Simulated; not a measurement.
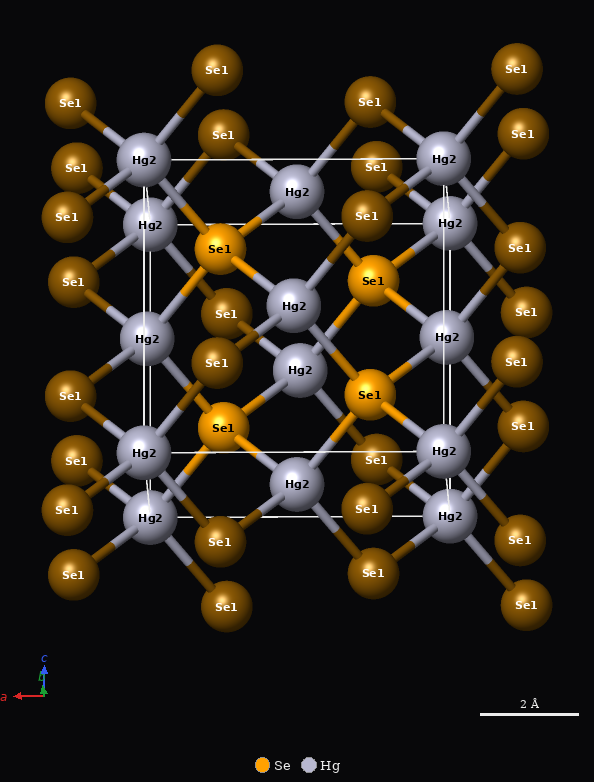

Figure 1. The structure as given in the input (ball-and-stick view of the cell 4 times as large as that of the calculation, set on its symmetry axes, seen at an oblique angle; neighbours outside the cell are drawn fainter; atoms are numbered from 1 in the order of the input).

Geometry relaxation, with input and output: HgSe

- system: HgSe (F-43m, 2 atoms in the cell)
- method: DFT with PBE, PAW plane waves, spin–orbit coupling

The structure is a generated one, with these elements put on the sites of a known structure type; it need not be a known phase. Figures and captions count atoms from 1; the log counts them from 0 in places.

The program's output
```
Warning: output.stress: scf.convergence.dr2_threshold = 1e-7 eV (the SCF's general default) is looser than the 2e-10 eV advised for a printed stress (1e-10 eV for each atom of the cell: 2). What an SCF threshold leaves in a stress goes as its square root, and in the free energy as the threshold itself, and one threshold admits the most on a small cell: of the crystals measured, under no hybrid functional and no lock of the moments, on runs that ended without the residual-converged pass, on stresses that held no estimate of that error, the worst erred by over 100 MPa in a component at 1e-7 eV an atom and by under 5 at 1e-10. Every solve of this run answers to scf.convergence.dr2_threshold, and the tensor of one is reported: a single SCF on the reported geometry and on this run's grids (its basis.xc_grid and basis.ecutrho_ratio typed), with scf.convergence.dr2_threshold at 2e-10 eV or tighter, prints it and tightens no other solve. Else set scf.convergence.dr2_threshold to 2e-10 eV or tighter. The threshold is an SCF's pass mark: one that does not reach it within its budget of iterations ends unconverged, or closes short of it on a stop that the run arms, and scf.convergence.dr2_threshold's page says what that costs each kind of run
Warning: checkpoint.read: basis.xc_grid differs: saved 1, current 2 (points along each axis for each point of the dense box; where the key is left out runs that use forces, runs that use the stress, dielectric runs by a finite field, finite-displacement phonons, runs of phonons.displacement_patterns under a GGA or a meta-GGA, phonons by method: dfpt, dielectric runs by the response, runs on support functions, runs on PAW files under a meta-GGA or a hybrid on one, runs at kind: all_electron or under a hybrid on a GGA, runs under a text's formulas of a gradient, and runs on PAW files that evaluate rPW86 or Becke's exchange or LYP's correlation can take a finer level, which can go by the root key accuracy; a number is taken as typed: the saved number, typed, holds this deck to the state's level, where the deck is accepted there); the SCF iterates at this deck's level from the saved density; a trajectory continued from that state goes on on another energy surface; basis.xc_grid: 1, typed and accepted, keeps it on the saved one
Engine: dft, x86_64-unknown-linux-gnu
Pseudopotentials: kind: paw_fr
Pseudopotential: Se, paw_fr, valence charge 16, recommended cutoff 420 eV (normal), Se.paw#standard-fr
Pseudopotential: Hg, paw_fr, valence charge 20, recommended cutoff 420 eV (normal), Hg.paw#standard-fr
Functional definition: PBE
  parameter kappa = 0.804
  parameter beta = 0.06672455060314922
  exchange = pbe_x(kappa = kappa, mu = beta*pi^2/3)
  correlation = pbe_c(beta = beta)
non-collinear run that drives no moment, with spin-orbit: no starting moment large enough to seed its density (crystal.atoms[].spin), no starting occupations that ask for one, no magnetisation constraint and no magnetic field, so the semilocal B_xc is pinned to zero
Crystal: 2 atoms, lattice volume = 58.738 Å³
Basis set: ecut = 420 eV, 1139 PW (Γ), exchange–correlation on 60×60×60 points (8 copies of the dense FFT grid, shifted against one another)
Bands: 44, of which v1, the nominal top of the filled ones, is band 36 counted from 1 (35 counted from 0)
Symmetry: 24 space group operations + 24 with time reversal
Magnetic group: BNS 216.75 (UNI 1577), of the structure as read, at distance tolerance 1.2e-3 Å
k-points: 35 of 729 (time reversal used)
Projection manifold: j_resolved (fully-relativistic pseudo-atomic orbitals)
Non-local potential: Se, projectors of the file, l = 0: 2, l = 1: 4, l = 2: 6, l = 3: 2
Non-local potential: Hg, projectors of the file, l = 0: 3, l = 1: 4, l = 2: 4, l = 3: 2
PAW form: soft (Blöchl's): semilocal exchange-correlation on the pseudo side does not see the compensation charge
PAW one-centre angular grid: Se, 590 points (default); XC on 96 Gauss nodes
PAW one-centre angular grid: Hg, 590 points (default); XC on 64 Gauss nodes
Initial density: read from a saved state, or passed on in memory by an earlier SCF of this step, an earlier step, the calling program or the single point that the run made first
Initial wavefunctions: pseudopotential atomic-orbital guess
Functional: x = pbe(κ = 0.804, μ = 0.2195149727645171), c = pbe(β = 0.06672455060314922)
iter 1 solved again at ethr=8.56e-7 eV; its pass at ethr=3.10e-3 eV (dr2=3.08e-4 eV) is discarded
SCF iter   1: F=—  HF=-19323.745573 eV  |F-HF|=—  |Δ(HF+E_count)|=         —  Δρ=2.13e-3  dr2=4.43e-4  dr2_m=0.00e0 (ungated)  ethr=8.56e-7  |M|=0.00e0 ∫|m|=0.00e0 μB  |m|>n=0.0e0 m-floor=0.0e0 τ_xc=0.0e0  β_m=0.30  ⟨swp⟩=2.7  Hψ=10776  notcnv=0
preconditioner: auto → none  [insulator: Δε(μ)=0.427 eV  Ē_g=11.052 eV  σ=0.122 eV  W_gap=0.70  n_scr=14 (ndim 8)  ℏωp=20.6 eV  f_vac=0.209  D(μ)=0.06/eV (n_scr^D=0)  ε∞_Penn≈4.5]
SCF iter   2: F=—  HF=-19323.750440 eV  |F-HF|=—  |Δ(HF+E_count)|=   4.87e-3  Δρ=1.46e-3  dr2=1.32e-4  dr2_m=0.00e0 (ungated)  ethr=8.56e-7  |M|=0.00e0 ∫|m|=0.00e0 μB  |m|>n=0.0e0 m-floor=0.0e0 τ_xc=0.0e0  β_m=0.45  ⟨swp⟩=2.0  Hψ=2174  notcnv=0
SCF iter   3: F=—  HF=-19323.755425 eV  |F-HF|=—  |Δ(HF+E_count)|=   4.98e-3  Δρ=5.05e-4  dr2=1.38e-5  dr2_m=0.00e0 (ungated)  ethr=3.66e-7  |M|=0.00e0 ∫|m|=0.00e0 μB  |m|>n=0.0e0 m-floor=0.0e0 τ_xc=0.0e0  β_m=0.51  ⟨swp⟩=2.0  Hψ=2192  notcnv=0
SCF iter   4: F=—  HF=-19323.756360 eV  |F-HF|=—  |Δ(HF+E_count)|=   9.35e-4  Δρ=8.69e-5  dr2=5.87e-7  dr2_m=0.00e0 (ungated)  ethr=3.84e-8  |M|=0.00e0 ∫|m|=0.00e0 μB  |m|>n=0.0e0 m-floor=0.0e0 τ_xc=0.0e0  β_m=0.53  ⟨swp⟩=2.0  Hψ=2186  notcnv=0
SCF iter   5: F=-19323.756390 eV  HF=-19323.756389 eV  |F-HF|=3.71e-7  |Δ(HF+E_count)|=   2.93e-5  Δρ=1.08e-5  dr2=2.04e-8  dr2_m=0.00e0 (ungated)  ethr=2.78e-10  |M|=0.00e0 ∫|m|=0.00e0 μB  |m|>n=0.0e0 m-floor=0.0e0 τ_xc=0.0e0  ⟨swp⟩=10.3  Hψ=11610  notcnv=0
SCF 1 converged in 5 iterations: F = -19323.756390 eV  dr2 = 2.04e-8
  greatest PAW one-centre occupation: 1.000 electrons in one spin orbital (limit 2), on the Hg atom at site 1 (counted from 0), in its partial waves of l = 0
relax step   1: F+E_penalty+E_count = -19323.75638973 eV  Δ(F+E_penalty+E_count) = +0.000e0 eV  max|allowed force component| = 9.946e-17 eV/Å  Δτ_max = 0.0000 Å  (5 SCF iters, accepted)
```

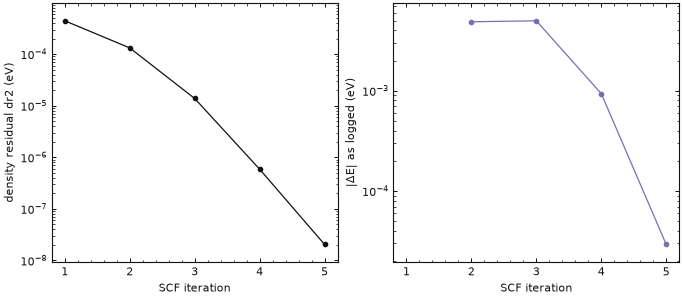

Figure 2. Convergence of the self-consistent field: density residual dr2 and size of the energy change against the SCF iteration. The residual falls at every step.

```
SCF converged after 5 iterations
Magnetization: |M| = 0.0000 μB,  M = (+0.0000, +0.0000, +0.0000) μB
Absolute magnetization: 0.0000 μB (∫|m|)
  site 0: m = (+0.0000, +0.0000, +0.0000) μB, |m| = 0.0000 μB  (R = 1.10 Å)
  site 1: m = (+0.0000, +0.0000, +0.0000) μB, |m| = 0.0000 μB  (R = 1.10 Å)
Free energy (F): -19323.756390 eV
Harris-Foulkes:  -19323.756389 eV  (|F-HF|=3.71e-7)
Internal energy: -19323.752335 eV  (E = F + TS)
E sigma→0 (E₀):  -19323.754362 eV
Entropy (-TS):   -0.004055 eV (-2.027 meV/atom)
Fermi energy:    8.423209 eV
--- Per-component energies (eV) ---
  E_band       = -897.216551
  E_kinetic    = 721.613990
  E_local      = -5872.377014  (includes V_loc(G=0)·N_el)
  E_nonlocal   = -537.525472
  E_hartree    = 2683.189578
  E_xc         = -324.418405
  E_vxc        = -360.213038  (∫ρ·V_xc dr)
  E_paw        = -11886.055575  (= ΣΔE_a)
  E_vpaw       = -215.087424  (= ΣTr[D̂ρ^β])
  E_aug_tail   = 0.000288  (compensation charges beyond the density's cutoff)
  E_ewald      = -4108.179725
  E_smearing   = -0.004055  (= −TS)
  E_closure    = 0.000000  (closes the sum)
  Σ components = -19323.756390   (vs F -19323.756390, Δ=0.00e0)
--- Forces (eV/Å), atoms counted from 1 ---
  atom   1  Se    -0.00000000     0.00000000    -0.00000000
  atom   2  Hg     0.00000000    -0.00000000     0.00000000
  max |Σ_I F_I| component: 5.09e-17 eV/Å
--- Stress (GPa, compression-positive) ---
        1.524581      -0.000000      -0.000000
        0.000000       1.524581       0.000000
       -0.000000       0.000000       1.524581
  P = ⅓ Tr σ = 1.5246 GPa (15.246 kbar)
--- Band table (eV; the first three rows and the last of 35) ---
  k-point 0: bands = ["-105.9210", "-105.9210", "-68.0092", "-68.0092", "-49.7551", "-49.7551", "-49.7551", "-49.7551", "-39.7846", "-39.7846", "-39.7846", "-39.7846", "-38.8921", "-38.8921", "-38.8903", "-38.8903", "-38.8903", "-38.8903", "-5.0195", "-5.0195", "0.4796", "0.4796", "0.4796", "0.4796", "1.7952", "1.7952", "2.3741", "2.3741", "2.3741", "2.3741", "7.1796", "7.1796", "8.0034", "8.0034", "8.2426", "8.2426", "8.2426", "8.2426", "12.6961", "12.6961", "14.0911", "14.0911", "14.0911", "14.0911"]
  k-point 1: bands = ["-105.9210", "-105.9210", "-68.0092", "-68.0092", "-49.7552", "-49.7552", "-49.7551", "-49.7551", "-39.7846", "-39.7846", "-39.7846", "-39.7846", "-38.8921", "-38.8921", "-38.8903", "-38.8903", "-38.8903", "-38.8903", "-4.9721", "-4.9721", "0.4644", "0.5075", "0.5085", "0.5085", "1.8165", "1.8165", "2.3504", "2.3591", "2.3591", "2.4348", "6.4783", "6.4783", "7.9447", "7.9447", "8.0868", "8.1681", "8.6721", "8.6721", "12.7884", "12.7884", "13.8694", "13.8694", "14.2505", "14.2523"]
  k-point 2: bands = ["-105.9210", "-105.9210", "-68.0092", "-68.0092", "-49.7553", "-49.7553", "-49.7552", "-49.7552", "-39.7846", "-39.7846", "-39.7846", "-39.7846", "-38.8921", "-38.8921", "-38.8903", "-38.8903", "-38.8903", "-38.8903", "-4.8494", "-4.8494", "0.4672", "0.5336", "0.6024", "0.6024", "1.8833", "1.8833", "2.3310", "2.3310", "2.3779", "2.5111", "5.3471", "5.3471", "7.6647", "7.6647", "7.7905", "7.9134", "9.1288", "9.1288", "13.1146", "13.1146", "13.9284", "13.9284", "14.5527", "14.5639"]
  k-point 34: bands = ["-105.9210", "-105.9210", "-68.0092", "-68.0092", "-49.7556", "-49.7555", "-49.7554", "-49.7554", "-39.7847", "-39.7847", "-39.7846", "-39.7846", "-38.8921", "-38.8920", "-38.8904", "-38.8904", "-38.8903", "-38.8903", "-4.4717", "-4.4562", "0.6438", "0.6776", "0.7491", "1.1046", "2.0999", "2.2719", "2.3940", "2.5878", "2.7514", "2.9330", "3.1903", "3.3886", "5.4839", "5.6839", "6.0067", "6.1574", "11.4507", "11.6250", "13.0990", "13.1421", "13.8999", "14.4781", "15.8657", "16.1378"]
--- Relaxed structure (1 steps of the walk, 1 accepted, 0 SCFs on fresh bases) ---
  F+E_penalty+E_count = -19323.75638973 eV   max|allowed force component| = 9.946e-17 eV/Å
  atoms:
    - { symbol: Se, position: [0.25, 0.25, 0.25] }
    - { symbol: Hg, position: [0.0, 0.0, 0.0] }
--- Löwdin populations: 2 sites ---
  site symbol       q [e]
     0     Se     16.8283
     1     Hg     18.9477
  spilling = 0.006223 (of n_electrons = 36.000000)
--- Bader charges: 2 sites ---
  site symbol  charge [e]  shift [e]  m_x [muB]  m_y [muB]  m_z [muB]
     0     Se     -0.3433     0.0009     0.0000     0.0000     0.0000
     1     Hg      0.3433     0.0009     0.0000     0.0000     0.0000
  estimated error of the sums over rays = 2.9e-4 e
```

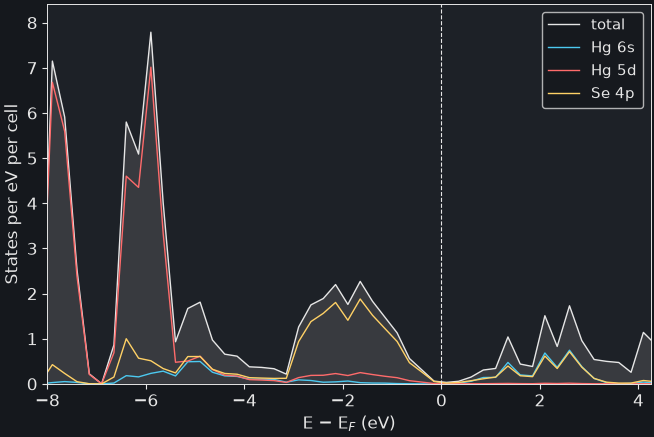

Figure 3. Density of states (projected on Löwdin-orthogonalised atomic shells), with energies from the Fermi level.

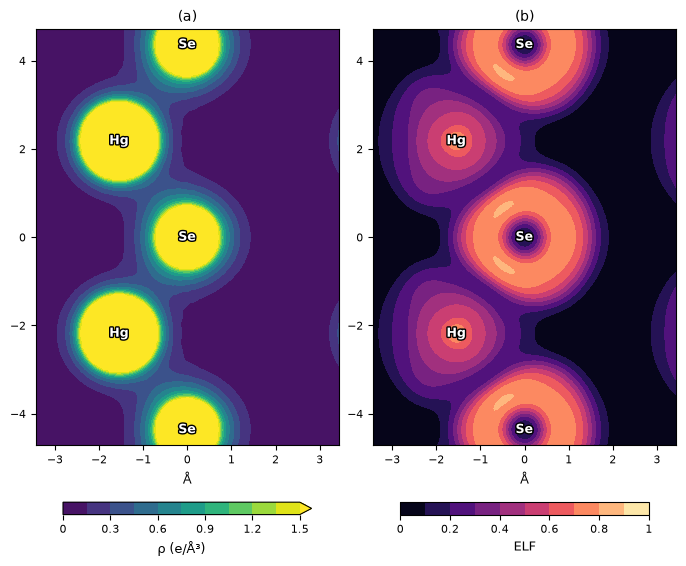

Figure 4. (a) valence electron density; (b) electron localisation function on the (011) plane of the conventional cell. Atoms in the plane: Se and Hg. Hg–Se (2.67 Å): ρ at the midpoint is about 0.4 e/Å³; the ELF peaks at about 0.80 in the valence shell of Se, 0.8 Å from its nucleus, and drops to about 0.20 between the two atoms; a polar contact without a shared pair, in a metal. Away from the nuclei the density in this plane falls to 0.008 e/Å³ at its lowest. The strong features right at Hg lie inside the PAW spheres (semicore, d or f shells) and say nothing about bonding. The plotted fields are those of the smooth pseudo-waves, so they aren't physical inside the PAW spheres.

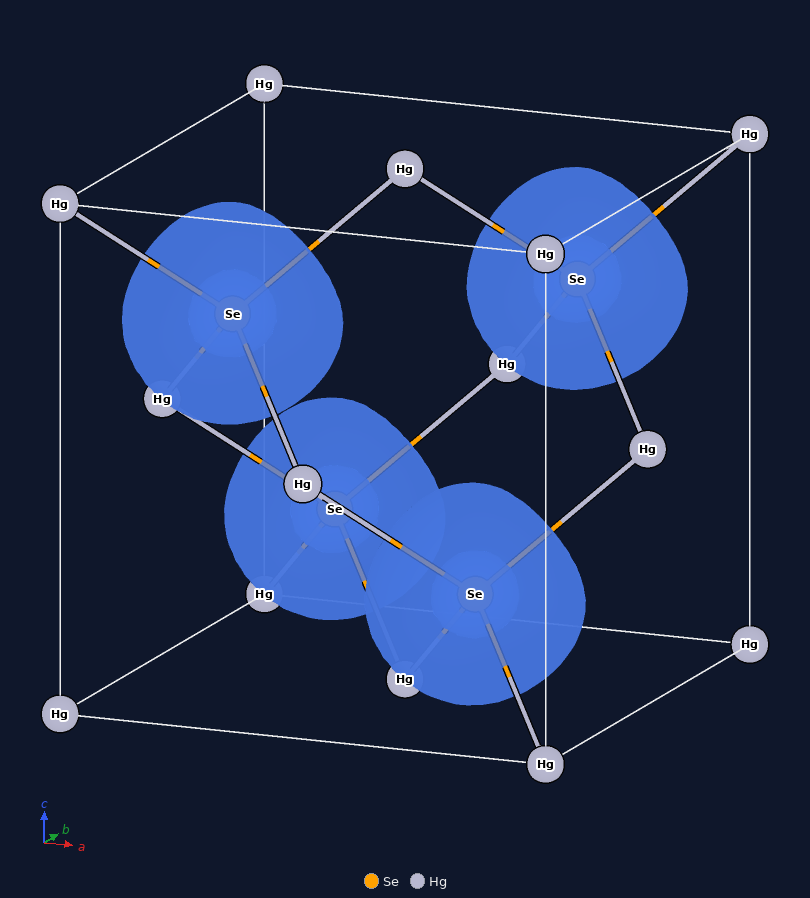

Figure 5. Isosurface of the electron localisation function at 0.6 (blue), seen slightly off an axis. Only the valence region is drawn (cores and ρ < 0.01 e/Å³ removed). Sticks mark near contacts. The outline is the cell set on symmetry axes. Profiles from the grid: Hg–Se (2.67 Å): the ELF peaks at about 0.80 in the valence shell of Se, 0.8 Å from its nucleus, and drops to about 0.20 between the two atoms; no shared pair; the contact is polar.

This output came from the following input.

Input file
```yaml
crystal:
  lattice:
    - [0.0, 3.085298, 3.085298]
    - [3.085298, 0.0, 3.085298]
    - [3.085298, 3.085298, 0.0]
  atoms:
    - { symbol: Se, position: [0.25, 0.25, 0.25] }
    - { symbol: Hg, position: [0.0, 0.0, 0.0] }
  symmetry: { tolerance: 0.0003 }
kpoints:
  mp_grid: { grid: [9, 9, 9], shift: [0, 0, 0] }
magnetization:
  noncollinear: true
  spin_orbit: true
scf:
  occupations: { method: fermi_dirac, width: 0.1224 }
  lower_state_search: "off"
hamiltonian:
  pseudopotentials: { kind: paw_fr }
  xc: pbe
basis:
  ecutwfc: 420
  fft_grid_basis: typed
relax:
  max_steps: 40
output:
  forces: true
  stress: true
  eigenvalues: true
  bader: true
  populations: true
  elf: true
  write_potential: true
  volumetric_format: npy
  dos:
    e_range: [-12, 8]
    de: 0.05
    projected: { site_lists: { Hg: [Hg], Se: [Se] } }
    method: { smearing: { sigma: 0.1, scheme: gaussian } }
  write_density: true
checkpoint:
  read: saved_state
```

Command:
```bash
dft run input.yaml --threads 2 --pin off --max-ram 3584MiB --backend cpu --events-out ev --progress --plain --runs-dir out
```

Results in brief

| quantity | value |
| --- | --- |
| outcome | converged |
| space group (tolerance 0.01 Å) | F-43m (216) |
| electrons treated | 36 |
| free energy | −19323.7564 eV |
| Fermi energy | 8.423 eV |
| net moment of the cell | 0.00 μB |
| integrated absolute moment | 0.00 μB |
| pressure | 1.52 GPa |
| final volume | 58.74 Å³ |
| largest force (length of the vector) | under 0.001 eV/Å |
| hardware | 2 threads of Intel Xeon (Emerald Rapids), 16 GiB of memory available, shared host |
| wall time | 13 s (CPU time 25 s) |
| peak memory | 0.67 GiB |

Notes

The input already met the tolerances, so nothing moved. The program warns: the SCF threshold is looser than advised for the printed stress.

Remarks

The program warns: the SCF threshold is looser than advised for the printed stress.
